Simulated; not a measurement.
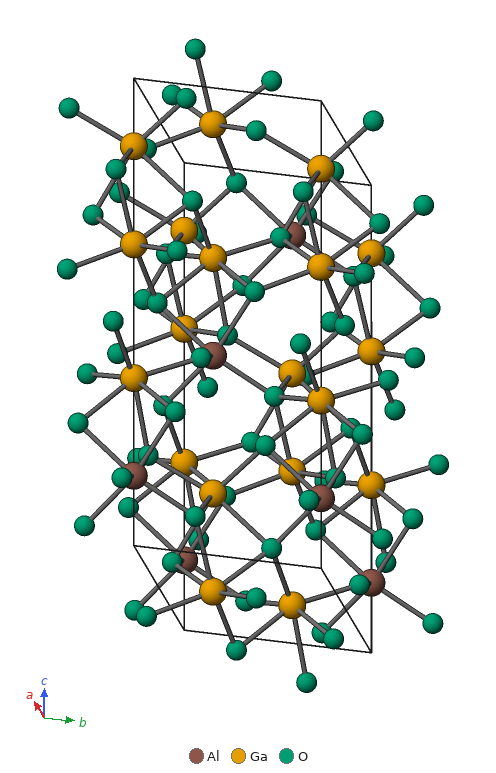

Crystal structure, ball-and-stick style, seen from a general direction. Lines trace the edges of the conventional unit cell. Some atoms of the next cells are drawn as well.

AlGa$_{3}$O$_{6}$, space group R3 (No. 146), a = 4.93 Å, b = 4.93 Å, c = 13.33 Å, α = 90.00°, β = 90.00°, γ = 120.00°.

The numbers come from difference of finished runs, DFT, HSE06, plane waves, PAW, using 420 eV cutoff.

Q: Classify it as metallic or gapped, with the value.

A: An insulator at this level, with a gap of 5.27 eV.

The structure comes from a structure type filled with these elements by a generator (whether the compound takes this form wasn't checked). Earlier steps of the study may have refined or changed the cell and positions. A calculation with the program used it as input.
